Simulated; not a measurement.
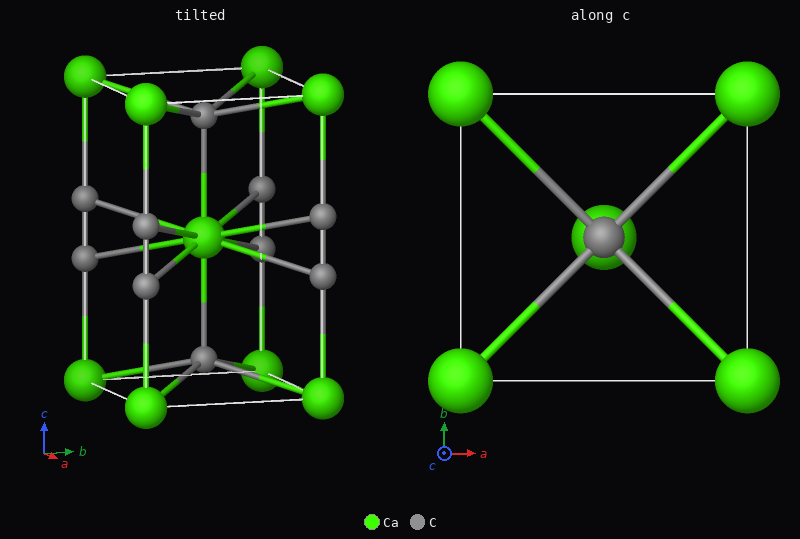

This ball-and-stick model is shown slightly off an axis and along the c axis. Thin lines show the conventional unit cell, with boundary atoms drawn in all their periodic places.

CaC$_{2}$, space group I4/mmm (No. 139), a = 3.890 Å, b = 3.890 Å, c = 6.392 Å, α = 90.00°, β = 90.00°, γ = 90.00°. Starting structure: a structure type filled with these elements by a generator (whether the compound takes this form wasn't checked). Earlier steps of the study, as a rule a relaxation of our own, may have changed the cell and positions, so they can lie some per cent off the listed ones. A calculation with the program used it as input.

This one geometry was computed with an electronic-structure code (DFT, plane waves, PAW) at five levels of theory: HSE06, LDA, r2SCAN, PBE with spin-orbit coupling and PBEsol.

> Which level gives the highest pressure at this volume, and what does that say about its equilibrium volume?

Highest: PBE with spin-orbit coupling (0.0 GPa), which points to the largest equilibrium volume. Lowest, with the smallest volume: LDA (-5.3 GPa). Levels within 0.5 GPa of each other can't be told apart.

> How does the band gap change with the level of theory?

LDA: a gap of 1.21 eV on the k-mesh; PBEsol: a gap of 1.24 eV on the k-mesh; PBE with spin-orbit coupling: a gap of 1.36 eV on the k-mesh; r2SCAN: a gap of 1.68 eV on the k-mesh; HSE06: a gap of 2.64 eV on the k-mesh.

> Collect the results in a table.

| level | cutoff (eV) | k-mesh of the run's cell | gap (eV) | pressure (GPa) |
| --- | --- | --- | --- | --- |
| HSE06 | 420 | 6×6×6 | 2.64 | -1.5 |
| LDA | 420 | 12×12×12 | 1.21 | -5.3 |
| r2SCAN | 500 | 12×12×12 | 1.68 | -1.4 |
| PBE with spin-orbit coupling | 420 | 12×12×12 | 1.36 | 0.0 |
| PBEsol | 420 | 12×12×12 | 1.24 | -2.3 |

Gaps are taken on the k-mesh or band path of each run.

Wall times with 3 atoms in the input: LDA single point, 2.7 s; PBEsol single point, 2.7 s; r2SCAN single point, 6.9 s; HSE06 single point, 17 s; PBE single point with spin-orbit coupling, 19 s. They ran on 2 threads of Arm Neoverse V2. Launch command: `dft run input.yaml --threads 2 --pin off --max-ram 2662MiB --backend cpu --events-out ev --progress --plain --runs-dir out`. This isn't a like-for-like benchmark. The hosts were shared, and the program was a development build.
